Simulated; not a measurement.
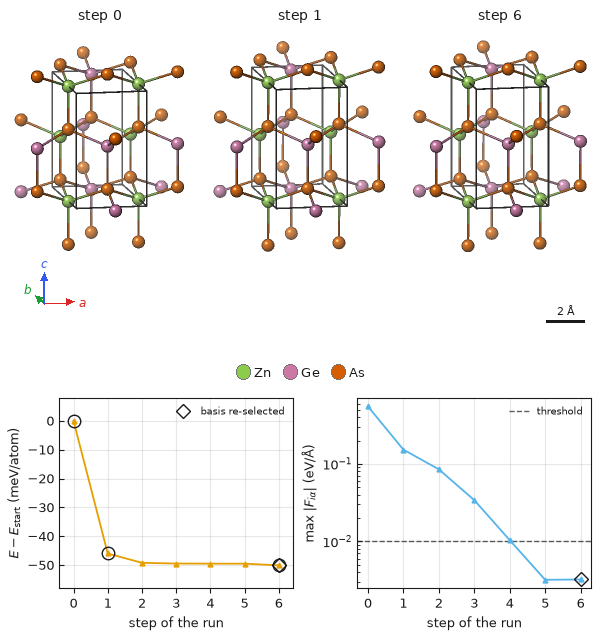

Frames of a relaxation of a crystal of ZnGeAs2 (a generated structure, set up in Pmc2_1), marked on the history of the run. The picture is a ball-and-stick view of the cell of the calculation, seen slightly off an axis.

All numbers below come from DFT, PBEsol, plane waves, PAW. Set-up: plane-wave cutoff 420 eV; k-point mesh 6 × 4 × 4; occupations fermi dirac; smearing width 0.03 eV; no spin polarisation; cell and atoms relaxed; force threshold 0.01 eV/Å; at most 120 steps.

Q: What happens along the run?

A: Over 5 accepted moves (6 points after the start) the energy falls by 50.1 meV per atom. Largest force component: 0.55 eV/Å at the start, 0.0032 eV/Å at the end. The pressure goes from 7.62 to 0.01 GPa. The SCF was repeated once at an unchanged geometry on a basis and grid sized afresh for the cell, which shifted the energy by 0.6 meV per atom at most. The largest moves relative to the cell, 0.059 Å, are those of Zn atoms. Largest moves by element: Zn 0.059 Å, Ge 0.048 Å, As 0.038 Å. The volume changes by +9.3 %, with a 3.868 → 3.970 Å (+2.7 %), b 6.699 → 6.880 Å (+2.7 %), c 6.316 → 6.548 Å (+3.7 %). Some distances before and after: As–Ge 2.369 → 2.471 Å, As–Zn 2.369 → 2.458 Å, As–Zn 2.369 → 2.437 Å, As–Ge 2.369 → 2.426 Å. Bond angles that change, for instance: Zn–As–Zn 109.5° → 112.1°, As–Ge–As 109.5° → 106.9°, Ge–As–Ge 109.5° → 106.9°. The space group stays Pmc2_1 (No. 26). Cost: 74 s on 4 threads of Arm Neoverse V1, with other jobs on the host, peak memory 0.74 GiB. Energy changes below include the shifts from bases selected anew. From step 0 to 1: Ge atoms move most (0.05 Å), volume +7.0 %, energy −46.0 meV per atom. From step 1 to 6: Zn atoms move most (0.04 Å), volume +2.1 %, energy −4.1 meV per atom.
